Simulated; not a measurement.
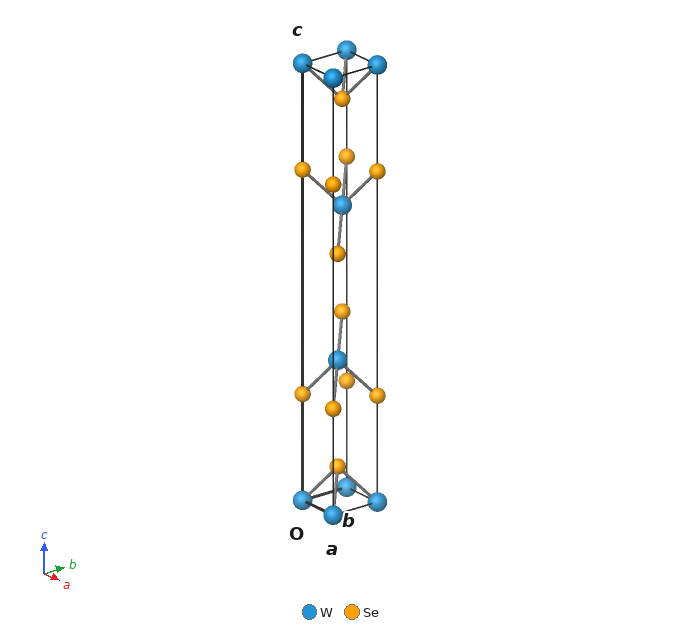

For WSe2, coordinates from a relaxation at fixed volume with DFT PBEsol, scalar-relativistic, plane waves, PAW; the starting structure was generated, so it need not be a known form of this composition: one unit cell is drawn above. Geometry calculated from the standardised cell; symmetry tolerance 0.002 Å.

```
W Se
1.0
     3.22576    0.00000    0.00000
    -1.61288    2.79359    0.00000
     0.00000    0.00000   19.18910
W Se
3 6
Direct
  0.00000 0.00000 0.00000
  0.66667 0.33333 0.33333
  0.33333 0.66667 0.66667
  0.33333 0.66667 0.91006
  0.00000 0.00000 0.75661
  0.00000 0.00000 0.24339
  0.66667 0.33333 0.08994
  0.66667 0.33333 0.57673
  0.33333 0.66667 0.42327
```

What is its point group?

Answer. -3m (D3d), order 12, trigonal system: one threefold axis, three twofold axes, three mirror planes, an inversion centre.

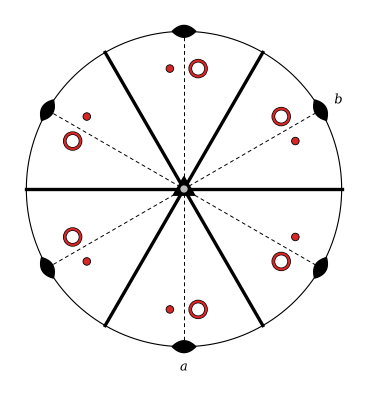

Stereographic projection: filled dots lie in the upper hemisphere, open rings in the lower; heavy lines are mirror planes (a heavy rim: a mirror in the plane of the page); lens, triangle, square and hexagon are 2-, 3-, 4- and 6-fold axes, a lens in an open square is −4, a triangle in an open hexagon −6; thin dashed diameters join the ends of axes that lie in the page; a small open circle marks inversion. The poles are one general form. The c axis points at the viewer.

What does this class allow?

Answer. Class -3m is centrosymmetric, so neither piezoelectric nor pyroelectric; it is not chiral. Its Laue class is -3m.

The PBEsol fixed-volume relaxation behind this (3 atoms in its input) took 40 s (wall time) on 4 threads (processor not recorded). The program was a development build.
